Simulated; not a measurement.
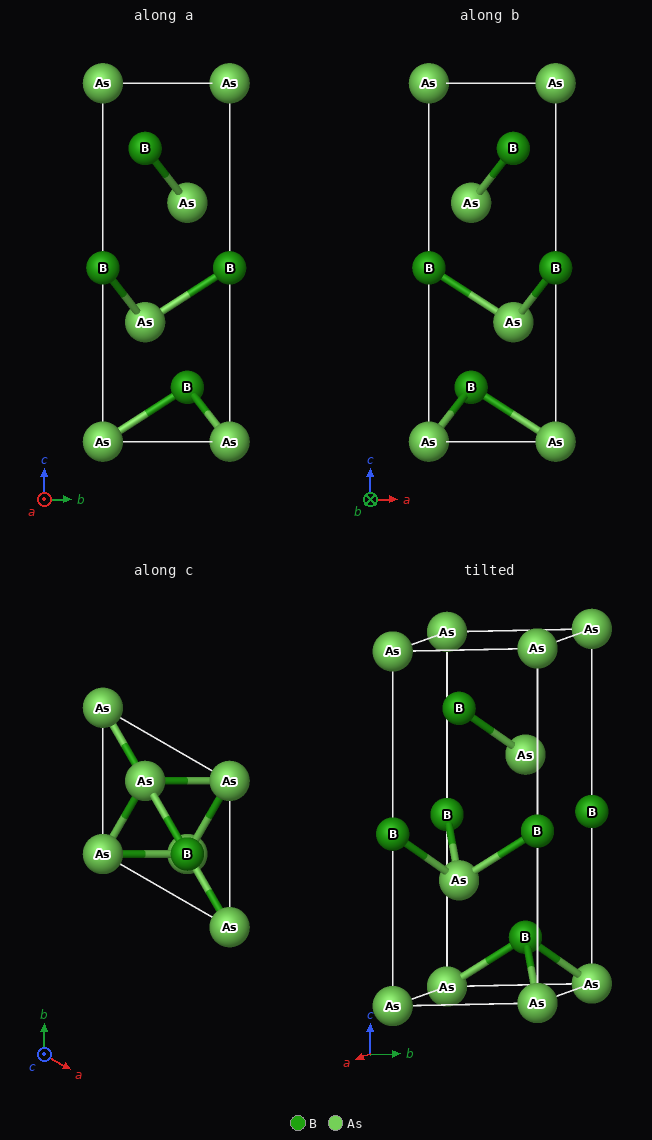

Ball-and-stick representation of a periodic structure, projected along the a axis, along the b axis, along the c axis and slightly off an axis. Atoms at the boundary of the conventional unit cell (the box) are drawn once for each face, edge or corner they touch.

Lattice parameters: a = 3.262 Å, b = 3.262 Å, c = 7.991 Å, α = 90.00°, β = 90.00°, γ = 120.00°. Put a along x and b in the xy plane.

Q: Convert the drawing into a POSCAR file, with free fractional coordinates to two decimals.

A:
```
B As
1.0
     3.262    0.000    0.000
    -1.631    2.825    0.000
     0.000    0.000    7.991
B As
3 3
Direct
  0.6667 0.3333 0.82
  0.3333 0.6667 0.15
  0.00 0.00 0.48
  0.6667 0.3333 0.3333
  0.3333 0.6667 0.6667
  0.00 0.00 0.00
```

It goes back to a structure type filled with these elements by a generator (whether the compound takes this form wasn't checked). The cell was then strained or its atoms displaced on purpose. It went into a calculation with the program.

The run behind this (2 atoms in its input) took 14 s of wall time on one thread (processor not recorded). The program was a development build.
